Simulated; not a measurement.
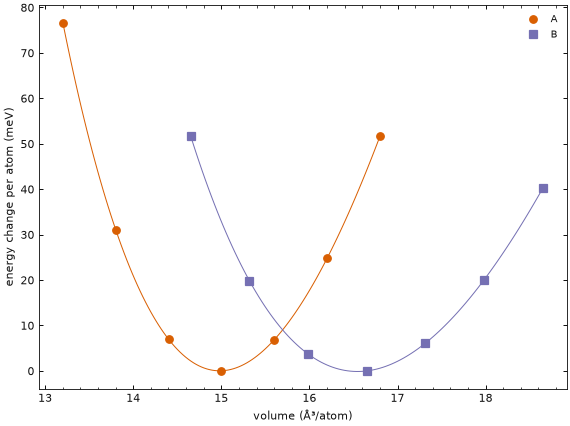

The figure compares two calculations of the energy against volume, each curve from its own zero. The first is for Si, space group P6/mmm (No. 191).

The cell holds 3 atoms.

Method: plane-wave DFT, scalar-relativistic PAW made under PBE with cores redone for the functional, no dispersion; the given relaxed cell is scaled uniformly, energy at zero smearing counts from the unscaled cell, pressure at the given Fermi-Dirac smearing is positive in compression. Level: RPBE, no spin polarisation.

```json
{"setting": "wave cutoff", "value": "420 eV"}
{"setting": "smearing width", "value": "0.1 eV"}
{"setting": "k mesh", "value": "9×9×14"}
```

In the second, the level changes from RPBE to BLYP, each curve being scaled from that level's own relaxed cell.

Which of A and B is the second calculation, and what did the change do?

Answer. B. The equilibrium volume rises from 14.98 to 16.55 Å³/atom (+10 %) and the bulk modulus falls from 92.2 to 60.8 GPa (−34 %).

V0 and the bulk modulus come from third-order Birch–Murnaghan fits.

Wall-clock times with 3 atoms in the input: RPBE equation of state (7 runs), 1.5 to 2.6 s each on 2 threads of Intel Xeon Platinum 8488C (Sapphire Rapids); BLYP equation of state (7 runs), 1.6 to 3.4 s each on 2 threads (processor not recorded). Each time covers all that its run computed. Some hosts were shared, and the program was a development build.
